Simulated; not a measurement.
Geometry relaxation, with input and output: CsO3 (part 2 of 2)

CsO3 (P1, 8 atoms in the cell); DFT PBE, scalar-relativistic, plane waves, PAW; cutoff 420 eV, 6×6×6 k-mesh, Gaussian smearing of 0.1 eV, collinear spins.

Geometry of the input (Å; fractional positions):
```
0.0302  0.0123  4.7560
6.1597  -0.0675  0.0392
-3.1383  5.4298  -0.0058
Cs 0.2514  0.3814  0.6899
Cs 0.7480  0.6579  0.3543
O  0.2826  0.8971  0.7410
O  0.7660  0.0883  0.8579
O  0.2427  0.2203  0.1470
O  0.7192  0.1160  0.2090
O  0.2724  0.8977  0.1122
O  0.7177  0.7412  0.8887
```

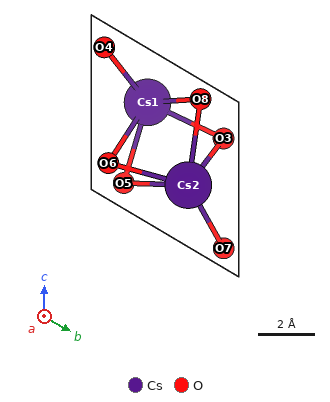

The geometry at step 1 of the log (ball-and-stick view of the cell of the calculation, along the a axis; atoms are numbered from 1 in the order of the input).

## The program's output, continued
```
SCF iter   1: F=—  HF=-14727.275331 eV  |F-HF|=—  |Δ(HF+E_count)|=         —  Δρ=2.21e-2 (↑2.21e-2 ↓1.66e-2)  dr2=1.07e0  dr2_m=3.05e-1  M=8.000 μB ∫|m|=8.097 μB  β_m=0.30  ethr=1.95e-3  ⟨swp⟩=1.0  Hψ=46988  notcnv=0
preconditioner: auto → Resta (q_TF=auto, 2.274 Å⁻¹)  ε∞=3.8  [insulator: Δε(μ)=0.140 eV  Ē_g=12.790 eV  σ=0.100 eV  W_gap=0.67  n_scr=26 (ndim 8)  ℏωp=21.5 eV  f_vac=0.053  D(μ)=1.05/eV (n_scr^D=0)  ε∞_Penn≈3.8]
spin=Collinear: Resta preconditioning applied to the charge; magnetization (m = ρ↑ − ρ↓) channel mixes plain (no charge-response kernel on spin).
SCF iter   2: F=—  HF=-14727.231145 eV  |F-HF|=—  |Δ(HF+E_count)|=   4.42e-2  Δρ=2.34e-2 (↑1.53e-2 ↓2.34e-2)  dr2=6.49e-1  dr2_m=3.49e-1  M=8.000 μB ∫|m|=8.096 μB  β_m=0.35  ethr=1.95e-3  ⟨swp⟩=2.0  Hψ=11108  notcnv=0
preconditioner: auto → Kerker (q_TF=auto, 2.274 Å⁻¹)  [metal: Δε(μ)=0.037 eV  Ē_g=12.768 eV  σ=0.100 eV  W_gap=0.20  n_scr=26 (ndim 8)  ℏωp=21.5 eV  f_vac=0.053  D(μ)=2.36/eV (n_scr^D=8)]
spin=Collinear: Kerker preconditioning applied to the charge; magnetization (m = ρ↑ − ρ↓) channel mixes plain (no charge-response kernel on spin).
SCF iter   3: F=—  HF=-14727.234241 eV  |F-HF|=—  |Δ(HF+E_count)|=   3.10e-3  Δρ=1.10e-2 (↑1.10e-2 ↓1.00e-2)  dr2=2.30e-1  dr2_m=9.59e-2  M=8.000 μB ∫|m|=8.087 μB  β_m=0.35  ethr=1.20e-3  ⟨swp⟩=2.0  Hψ=12509  notcnv=0  defer=192
SCF iter   4: F=—  HF=-14727.238823 eV  |F-HF|=—  |Δ(HF+E_count)|=   4.58e-3  Δρ=6.45e-3 (↑3.40e-3 ↓6.45e-3)  dr2=9.47e-2  dr2_m=2.39e-2  M=8.000 μB ∫|m|=8.080 μB  β_m=0.36  ethr=4.26e-4  ⟨swp⟩=2.5  Hψ=13684  notcnv=0  defer=303
SCF iter   5: F=—  HF=-14727.234186 eV  |F-HF|=—  |Δ(HF+E_count)|=   4.64e-3  Δρ=2.04e-3 (↑1.54e-3 ↓2.04e-3)  dr2=1.59e-2  dr2_m=1.80e-3  M=8.000 μB ∫|m|=8.076 μB  β_m=0.41  ethr=1.75e-4  ⟨swp⟩=2.0  Hψ=12980  notcnv=0  defer=1055
SCF iter   6: F=—  HF=-14727.233507 eV  |F-HF|=—  |Δ(HF+E_count)|=   6.79e-4  Δρ=1.09e-3 (↑9.17e-4 ↓1.09e-3)  dr2=9.33e-3  dr2_m=5.98e-4  M=8.000 μB ∫|m|=8.076 μB  β_m=0.56  ethr=2.95e-5  ⟨swp⟩=1.1  Hψ=8006  notcnv=0  defer=1071
SCF iter   7: F=—  HF=-14727.233103 eV  |F-HF|=—  |Δ(HF+E_count)|=   4.03e-4  Δρ=1.28e-3 (↑3.62e-4 ↓1.28e-3)  dr2=3.99e-3  dr2_m=6.42e-4  M=8.000 μB ∫|m|=8.075 μB  β_m=0.55  ethr=1.73e-5  ⟨swp⟩=2.5  Hψ=13912  notcnv=0  defer=1071
SCF iter   8: F=—  HF=-14727.233011 eV  |F-HF|=—  |Δ(HF+E_count)|=   9.26e-5  Δρ=6.79e-4 (↑3.30e-4 ↓6.79e-4)  dr2=1.40e-3  dr2_m=2.32e-4  M=8.000 μB ∫|m|=8.075 μB  β_m=0.68  ethr=7.39e-6  ⟨swp⟩=1.5  Hψ=10237  notcnv=0  defer=1093
SCF iter   9: F=—  HF=-14727.233166 eV  |F-HF|=—  |Δ(HF+E_count)|=   1.55e-4  Δρ=2.15e-4 (↑1.11e-4 ↓2.15e-4)  dr2=2.04e-4  dr2_m=2.23e-5  M=8.000 μB ∫|m|=8.075 μB  β_m=0.79  ethr=2.60e-6  ⟨swp⟩=2.5  Hψ=12769  notcnv=0  defer=1110
SCF iter  10: F=—  HF=-14727.233206 eV  |F-HF|=—  |Δ(HF+E_count)|=   3.98e-5  Δρ=1.09e-4 (↑3.74e-5 ↓1.09e-4)  dr2=3.41e-5  dr2_m=5.03e-6  M=8.000 μB ∫|m|=8.075 μB  β_m=0.89  ethr=3.77e-7  ⟨swp⟩=2.7  Hψ=12975  notcnv=0  defer=1116
SCF iter  11: F=—  HF=-14727.233216 eV  |F-HF|=—  |Δ(HF+E_count)|=   9.83e-6  Δρ=4.03e-5 (↑1.77e-5 ↓4.03e-5)  dr2=6.18e-6  dr2_m=4.52e-7  M=8.000 μB ∫|m|=8.075 μB  β_m=0.90  ethr=6.31e-8  ⟨swp⟩=2.4  Hψ=12105  notcnv=0  defer=1116
SCF iter  12: F=—  HF=-14727.233217 eV  |F-HF|=—  |Δ(HF+E_count)|=   1.17e-6  Δρ=4.90e-5 (↑1.05e-5 ↓4.90e-5)  dr2=5.55e-6  dr2_m=6.81e-7  M=8.000 μB ∫|m|=8.075 μB  β_m=0.72  ethr=1.14e-8  ⟨swp⟩=2.3  Hψ=12611  notcnv=0  defer=1116
SCF iter  13: F=—  HF=-14727.233216 eV  |F-HF|=—  |Δ(HF+E_count)|=   4.92e-7  Δρ=1.67e-5 (↑4.94e-6 ↓1.67e-5)  dr2=8.03e-7  dr2_m=8.41e-8  M=8.000 μB ∫|m|=8.075 μB  β_m=0.79  ethr=1.03e-8  ⟨swp⟩=1.4  Hψ=10124  notcnv=0  defer=1116
SCF iter  14: F=-14727.233216 eV  HF=-14727.233216 eV  |F-HF|=3.11e-7  |Δ(HF+E_count)|=   6.94e-8  Δρ=1.03e-5 (↑3.34e-6 ↓1.03e-5)  dr2=3.88e-7  dr2_m=2.89e-8  M=8.000 μB ∫|m|=8.075 μB  ethr=1.48e-9  ⟨swp⟩=9.3  Hψ=33457  notcnv=0
SCF 2 converged in 14 iterations: F = -14727.233216 eV  dr2 = 3.88e-7
relax step   2: F+E_penalty+E_count = -14727.23321608 eV  Δ(F+E_penalty+E_count) = -9.056e-1 eV  max|allowed force component| = 4.626e0 eV/Å  Δτ_max = 0.1949 Å  P = -2.547 GPa  Ω = 161.069 Å³  energy of the carried Pulay correction = -8.899e-3 eV  (14 SCF iters, dr2 threshold 8.00e-7 eV, accepted)
Crystal: 8 atoms, lattice volume = 162.660 Å³
Basis set: ecut = 420 eV, 3191 PW (Γ), exchange–correlation on 64×90×90 points (8 copies of the dense FFT grid, shifted against one another)
iter 1 solved again at ethr=5.04e-4 eV; its pass at ethr=3.10e-3 eV (dr2=2.72e-1 eV) is discarded
SCF iter   1: F=—  HF=-14728.228228 eV  |F-HF|=—  |Δ(HF+E_count)|=         —  Δρ=1.66e-2 (↑1.66e-2 ↓1.13e-2)  dr2=2.73e-1  dr2_m=1.26e-1  M=8.000 μB ∫|m|=8.080 μB  β_m=0.30  ethr=5.04e-4  ⟨swp⟩=1.0  Hψ=43779  notcnv=0
preconditioner: auto → Resta (q_TF=auto, 2.270 Å⁻¹)  ε∞=3.7  [insulator: Δε(μ)=0.478 eV  Ē_g=13.040 eV  σ=0.100 eV  W_gap=1.00  n_scr=26 (ndim 8)  ℏωp=21.4 eV  f_vac=0.066  D(μ)=0.00/eV (n_scr^D=0)  ε∞_Penn≈3.7]
spin=Collinear: Resta preconditioning applied to the charge; magnetization (m = ρ↑ − ρ↓) channel mixes plain (no charge-response kernel on spin).
SCF iter   2: F=—  HF=-14728.261610 eV  |F-HF|=—  |Δ(HF+E_count)|=   3.34e-2  Δρ=1.17e-2 (↑1.17e-2 ↓7.62e-3)  dr2=1.15e-1  dr2_m=6.54e-2  M=8.000 μB ∫|m|=8.079 μB  β_m=0.50  ethr=5.04e-4  ⟨swp⟩=2.0  Hψ=10080  notcnv=0
SCF iter   3: F=—  HF=-14728.322154 eV  |F-HF|=—  |Δ(HF+E_count)|=   6.05e-2  Δρ=9.87e-3 (↑5.15e-3 ↓9.87e-3)  dr2=2.67e-1  dr2_m=4.18e-2  M=8.000 μB ∫|m|=8.077 μB  β_m=0.46  ethr=2.13e-4  ⟨swp⟩=2.2  Hψ=14908  notcnv=0
SCF iter   4: F=—  HF=-14728.320331 eV  |F-HF|=—  |Δ(HF+E_count)|=   1.82e-3  Δρ=4.80e-3 (↑1.37e-3 ↓4.80e-3)  dr2=5.75e-2  dr2_m=6.87e-3  M=8.000 μB ∫|m|=8.076 μB  β_m=0.37  ethr=2.13e-4  ⟨swp⟩=2.1  Hψ=13345  notcnv=0  defer=3
SCF iter   5: F=—  HF=-14728.315849 eV  |F-HF|=—  |Δ(HF+E_count)|=   4.48e-3  Δρ=1.08e-3 (↑7.13e-4 ↓1.08e-3)  dr2=2.12e-3  dr2_m=5.31e-4  M=8.000 μB ∫|m|=8.076 μB  β_m=0.49  ethr=1.07e-4  ⟨swp⟩=1.0  Hψ=9052  notcnv=0  defer=3
SCF iter   6: F=—  HF=-14728.316316 eV  |F-HF|=—  |Δ(HF+E_count)|=   4.67e-4  Δρ=9.08e-4 (↑4.00e-4 ↓9.08e-4)  dr2=2.31e-3  dr2_m=2.68e-4  M=8.000 μB ∫|m|=8.076 μB  β_m=0.43  ethr=3.93e-6  ⟨swp⟩=2.0  Hψ=12252  notcnv=0  defer=3
SCF iter   7: F=—  HF=-14728.316194 eV  |F-HF|=—  |Δ(HF+E_count)|=   1.23e-4  Δρ=2.84e-4 (↑1.79e-4 ↓2.84e-4)  dr2=1.18e-4  dr2_m=4.40e-5  M=8.000 μB ∫|m|=8.076 μB  β_m=0.63  ethr=3.93e-6  ⟨swp⟩=2.0  Hψ=10050  notcnv=0  defer=3
SCF iter   8: F=—  HF=-14728.316264 eV  |F-HF|=—  |Δ(HF+E_count)|=   7.09e-5  Δρ=3.05e-4 (↑7.86e-5 ↓3.05e-4)  dr2=2.50e-4  dr2_m=2.83e-5  M=8.000 μB ∫|m|=8.076 μB  β_m=0.63  ethr=2.19e-7  ⟨swp⟩=2.0  Hψ=13316  notcnv=0  defer=3
SCF iter   9: F=—  HF=-14728.316254 eV  |F-HF|=—  |Δ(HF+E_count)|=   1.05e-5  Δρ=1.59e-4 (↑4.04e-5 ↓1.59e-4)  dr2=6.14e-5  dr2_m=8.05e-6  M=8.000 μB ∫|m|=8.076 μB  β_m=0.61  ethr=2.19e-7  ⟨swp⟩=2.2  Hψ=11104  notcnv=0  defer=3
SCF iter  10: F=—  HF=-14728.316252 eV  |F-HF|=—  |Δ(HF+E_count)|=   1.47e-6  Δρ=3.57e-5 (↑1.37e-5 ↓3.57e-5)  dr2=1.71e-6  dr2_m=6.44e-7  M=8.000 μB ∫|m|=8.076 μB  β_m=0.76  ethr=1.14e-7  ⟨swp⟩=1.3  Hψ=8006  notcnv=0  defer=3
SCF iter  11: F=—  HF=-14728.316254 eV  |F-HF|=—  |Δ(HF+E_count)|=   1.45e-6  Δρ=4.11e-5 (↑9.31e-6 ↓4.11e-5)  dr2=4.21e-6  dr2_m=4.88e-7  M=8.000 μB ∫|m|=8.076 μB  β_m=0.76  ethr=1.48e-9  ⟨swp⟩=9.1  Hψ=38500  notcnv=0
SCF iter  12: F=—  HF=-14728.316254 eV  |F-HF|=—  |Δ(HF+E_count)|=   1.59e-7  Δρ=4.52e-5 (↑9.63e-6 ↓4.52e-5)  dr2=5.28e-6  dr2_m=5.56e-7  M=8.000 μB ∫|m|=8.076 μB  β_m=0.54  ethr=3.16e-9  ⟨swp⟩=2.0  Hψ=12952  notcnv=0
SCF iter  13: F=—  HF=-14728.316254 eV  |F-HF|=—  |Δ(HF+E_count)|=   3.22e-7  Δρ=2.25e-5 (↑5.93e-6 ↓2.25e-5)  dr2=1.33e-6  dr2_m=1.33e-7  M=8.000 μB ∫|m|=8.076 μB  β_m=0.43  ethr=3.16e-9  ⟨swp⟩=2.1  Hψ=9380  notcnv=0
```

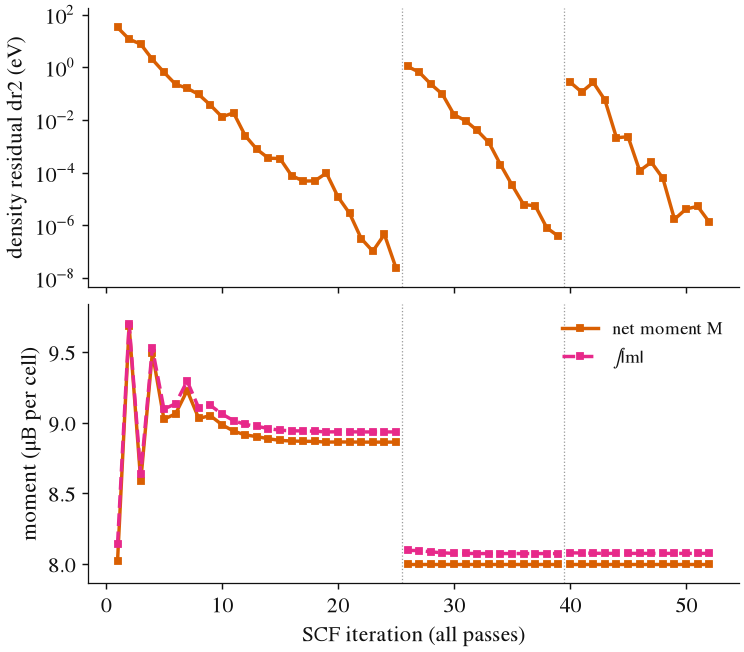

Convergence of the self-consistent field: density residual dr2 and magnetic moment against the SCF iteration. Dotted lines part the SCF passes that the log prints in full. The net moment starts and ends at 8.0 μB per cell, with excursions between 8.0 and 9.7 on the way.

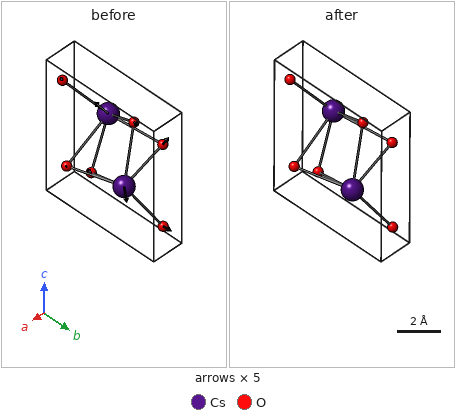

Before (left) and after (right) the relaxation, at one scale (ball-and-stick view of the cell of the calculation, seen slightly off an axis). The black arrows give the displacements (without the part carried along by the change of the cell), magnified 5 times. The run was cut off at its time limit before it had confirmed the relaxation, so the last structure need not be the relaxed one. The atom that moves furthest relative to the cell is Cs1 (0.19 Å). Largest moves by element: Cs 0.19 Å, O 0.10 Å. Cell: a 4.756 → 4.837 Å (+1.7 %), b 6.160 → 6.140 Å (−0.3 %), c 6.271 → 6.286 Å (+0.2 %), α 120.7° → 120.4°. Volume +1.9 %. Among the contacts that change: Cs1–O8 2.946 → 3.175 Å, Cs1–O3 3.031 → 3.241 Å, Cs1–O7 2.925 → 3.129 Å, Cs2–O3 3.041 → 3.234 Å. Among the angles that change: Cs1–O7–Cs1 160.8° → 151.9°, Cs2–O4–Cs2 165.0° → 158.4°, Cs1–O6–Cs2 79.1° → 84.2°. The space group stays P1 (No. 1). The energy falls by 113 meV per atom in 1 geometry step. The largest force component goes from 2.4 to 4.6 eV/Å. Pressure: −1.31 GPa at the start and −2.55 GPa at the end. (Atoms are counted from 1 in the order of the input.)

## Trajectory as extended XYZ (Å, eV, eV/Å), 2 frames, from step=1 to step=2
```
8
Lattice="0.0302 0.0123 4.7560 6.1597 -0.0675 0.0392 -3.1383 5.4298 -0.0058" Properties=species:S:1:pos:R:3:forces:R:3 step=1 energy=-14726.32762 pressure_GPa=-1.31
Cs    0.1922    3.7232    1.2068   -0.5200  -0.0809  -0.1384
Cs    2.9631    1.8885    3.5810    0.2319  -0.2974   0.0758
O     3.2090    3.9663    1.3750    0.1008   0.6218   0.0118
O    -2.1255    4.6619    3.6418   -0.4357   0.1888  -0.1217
O     0.9033    0.7861    1.1621   -2.2218  -0.4117   0.0407
O     0.0806    1.1357    3.4237   -0.1237  -0.2925   0.1155
O     5.1857    0.5521    1.3300    2.4030   0.0893  -0.1540
O     1.7980    4.7842    3.4371    0.5656   0.1827   0.1703
8
Lattice="0.0330 0.0139 4.8364 6.1395 -0.0616 0.0436 -3.1225 5.4561 -0.0061" Properties=species:S:1:pos:R:3:forces:R:3 step=2 energy=-14727.23322 pressure_GPa=-2.55
Cs    0.0082    3.7475    1.1780    0.0793  -0.0132  -0.0164
Cs    3.0670    1.7879    3.6753   -0.0118   0.0442   0.0020
O     3.2220    4.0919    1.4117    0.0597   0.0112   0.0598
O    -2.1523    4.6972    3.6847   -0.2811   0.0175  -0.1388
O     0.8402    0.7911    1.1652   -4.5816  -0.5396   0.0153
O     0.0811    1.1323    3.5004   -0.1688  -0.0897   0.2572
O     5.2712    0.5666    1.3592    4.6262   0.5463  -0.3071
O     1.8629    4.8195    3.5210    0.2788   0.0241   0.1280
```

## Outcome

```csv
quantity,value
outcome,stopped at the time limit
space group (tolerance 0.01 Å),P1 (1)
final cell,"a = 4.837 Å, b = 6.140 Å, c = 6.286 Å, α = 120.36°, β = 90.11°, γ = 89.20°"
wall time,5.1 min
peak memory,1.2 GiB
```

The run was cut off by its time limit, so the output is incomplete.

Hardware: one thread of Intel Xeon 6975P-C (Granite Rapids). The host was shared with other jobs. The program was a development build.
